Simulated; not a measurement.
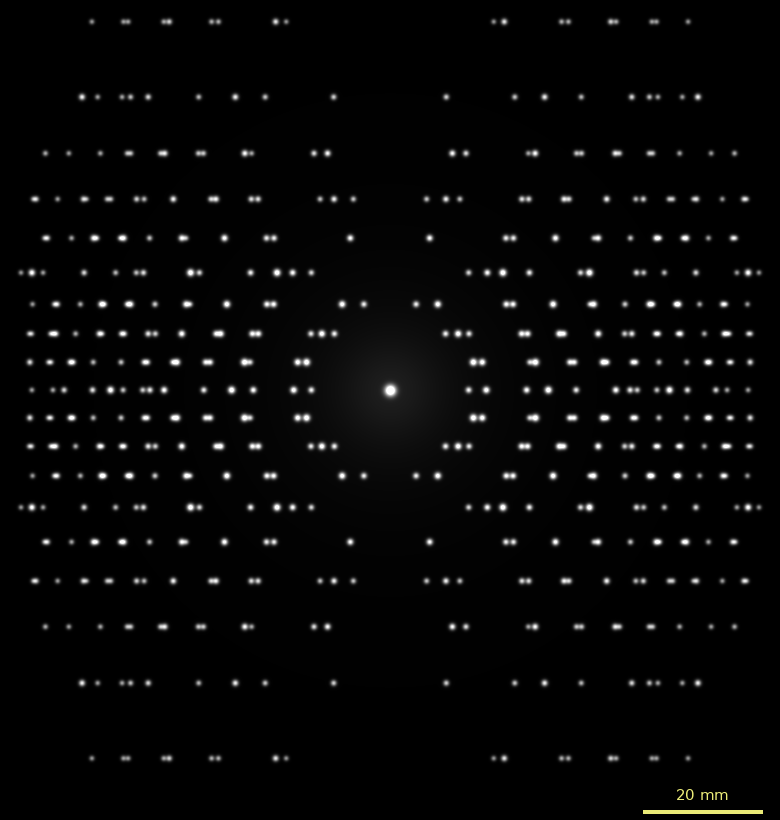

Simulated X-ray rotation photograph: Mo Kα radiation (λ = 0.7107 Å), cylindrical film of radius 57.3 mm unrolled, rotation axis vertical and normal to the beam, kinematic intensities without Lorentz or polarisation factors, the film spanning ±63° about the beam; spots down to d = 0.67 Å.

> Measure the layer lines and find the identity period along the axis.

The first layer line lies 4.7 mm from the equator, so tan ν = 0.082, sin ν = 0.082 and the period is λ/sin ν = 8.69 Å. Further lines follow at 9.5, 14.5, 19.8, 25.7, 32.2, 40.0, 49.5, 62.2 mm.

The crystal is Tl, space group Pm-3n (No. 223), a = 6.15 Å. Structure: the end point of a relaxation with the program, DFT PBEsol, scalar-relativistic, plane waves, PAW; the starting structure was generated, so it need not be a known form of this composition.

> About which axis was it rotated?

About [110] (or an equivalent direction), whose length in the conventional cell is 8.694 Å.

Timing: the PBEsol cell relaxation behind this (8 atoms in its input) took 23 s on one thread (processor not recorded). The program was a development build.
